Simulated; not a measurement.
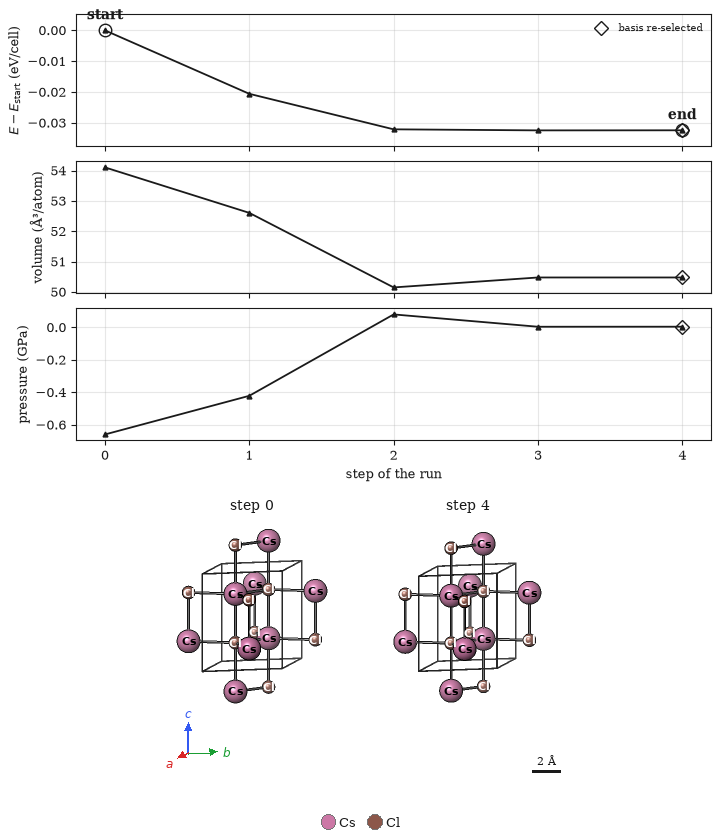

First and last geometry of a relaxation of crystalline CsCl (built on the h-MgO (five-fold) type), with the history of the run. A ball-and-stick model of the cell of the calculation, seen slightly off an axis.

Method: DFT, PBEsol, plane waves, PAW.

Input
```yaml
crystal:
  lattice:
    - [5.9642302702, 0.0, 0.0]
    - [-2.9821151351, 5.165174928, 0.0]
    - [0.0, 0.0, 7.0252128468]
  atoms:
    - { symbol: Cs, position: [0.3333333333, 0.6666666667, 0.25] }
    - { symbol: Cs, position: [0.6666666667, 0.3333333333, 0.75] }
    - { symbol: Cl, position: [0.6666666667, 0.3333333333, 0.25] }
    - { symbol: Cl, position: [0.3333333333, 0.6666666667, 0.75] }
kpoints:
  mp_grid: { grid: [6, 6, 4] }
hamiltonian:
  xc: pbesol
scf:
  occupations: { method: fermi_dirac, width: 0.02 }
relax:
  f_tol: 0.005
  cell: {}
```

> What do the curves and the structures tell?

It converged. Over 3 accepted moves (4 points after the start) the energy falls by 32.4 meV per cell of the calculation. All forces vanish by symmetry, so only the cell relaxes. Pressure: −0.66 GPa at the start and 0.00 GPa at the end. The SCF was repeated once at an unchanged geometry on a basis and grid sized afresh for the cell, which shifted the energy by less than 0.05 meV per cell of the calculation at most. The atoms keep their places relative to the cell (all moves are under 0.005 Å). The volume changes by −6.7 %, with a = b 5.964 → 5.837 Å (−2.1 %), c 7.025 → 6.843 Å (−2.6 %). Some distances before and after: Cs1–Cl4 3.513 → 3.422 Å, Cs1–Cl3 3.443 → 3.370 Å. The space group stays P6_3/mmc (No. 194).

The PBEsol relaxation behind this (4 atoms in its input) took 15 s on 2 threads (processor not recorded). The program was a development build.
